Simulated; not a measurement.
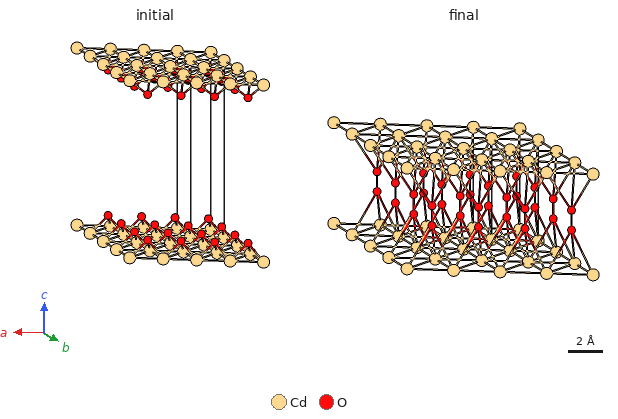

The structure of solid CdO₂ (built on the MoS2-187 type type) before (left) and after (right) a relaxation, at one scale.

A ball-and-stick model of the cell of the calculation, repeated 4 × 4 × 1 with one cell outlined, seen from a free direction.

Method: DFT, PBEsol, plane waves, PAW.

Input
```yaml
crystal:
  lattice:
    - [2.0304933, 0.0, 0.0]
    - [-1.01524665, 1.75845878, 0.0]
    - [0.0, 0.0, 11.05414429]
  atoms:
    - { symbol: Cd, position: [0.0, 0.0, 0.0] }
    - { symbol: O, position: [0.33333333, 0.66666667, 0.08949298] }
    - { symbol: O, position: [0.33333333, 0.66666667, 0.91050702] }
kpoints:
  mp_grid: { grid: [12, 12, 2] }
hamiltonian:
  xc: pbesol
scf:
  occupations: { method: fermi_dirac, width: 0.03 }
relax:
  f_tol: 0.01
  cell: {}
  max_steps: 120
output:
  write_density: true
  write_potential: true
  elf: true
  volumetric_format: npy
```

Command:
```bash
dft run input.yaml --threads 2 --pin off --max-ram 20275MiB --backend cpu --events-out ev --progress --plain --runs-dir out
```

**Describe what moved and what it gained.**

After 42 accepted moves (48 points after the start) the energy has fallen by 17140 meV per atom. The largest force component goes from 57 to 0.0051 eV/Å. The pressure goes from 544.62 to 0.02 GPa. The line search rejected the trial steps at points 23, 27 of the run, counted from 0. At 4 points the geometry stayed and the basis and grid were re-selected for the new cell (energy shift of 297 meV per atom at most each time). The largest moves relative to the cell, 1.96 Å, are those of O2 and O3. O2 goes along +c. Cd stays in place. The volume changes by +9.8 %, with a = b 2.030 → 2.821 Å (+39.0 %), c 11.054 → 6.287 Å (−43.1 %). Among the contacts that change: O2–O3 9.076 → 1.236 Å, Cd1–O2 1.534 → 3.005 Å, Cd1–Cd1 2.030 → 2.821 Å. New near contacts form: O2–O3 (9.08 → 1.24 Å). The space group stays P-6m2 (No. 187). The run took 46 s on 2 threads of AMD EPYC 7R13 Processor (Zen 3) (shared host), peak memory 0.57 GiB.
